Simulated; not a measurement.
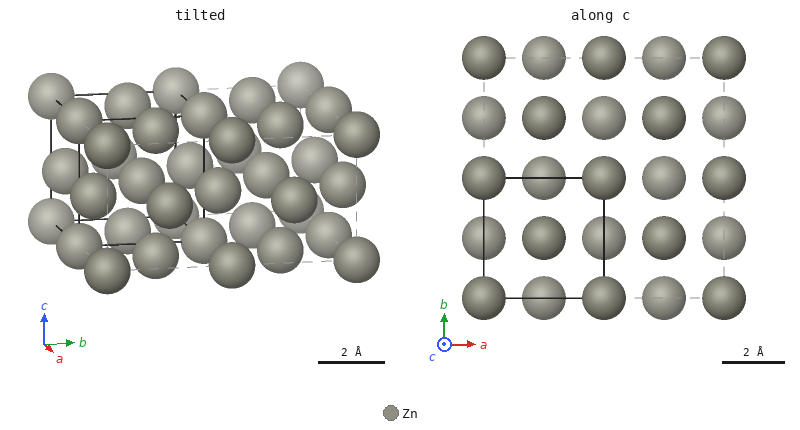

Spheres-only drawing of the structure, looking slightly off an axis and along the c axis. One conventional unit cell is drawn solid; the view covers 2×2×1 cells.

Zn, space group Fm-3m (No. 225), a = 3.93 Å, b = 3.93 Å, c = 3.93 Å, α = 90.00°, β = 90.00°, γ = 90.00°.

Results below were computed with DFT PBE, spin-orbit coupling, plane waves, PAW; the settings were an energy cutoff of 420 eV, k-points about 0.15 Å⁻¹ apart, Gaussian smearing of 0.05 eV, no moments seeded, so the run stays non-magnetic, spinor wavefunctions.

What does the calculation say: metal or gapped?

Answer. No gap: in this calculation bands cross the Fermi level.

What pressure does the calculation give for this cell?

Answer. The computed pressure is 0.0 GPa, close to zero.

Provenance: a structure type filled with this element by a generator (whether the element takes this form wasn't checked). The cell was then set to another volume. The program was used for an electronic-structure calculation on it.

Cost: the PBE single point with spin-orbit coupling behind this took 4.1 s of wall time on 4 threads (processor not recorded). The program was a development build.
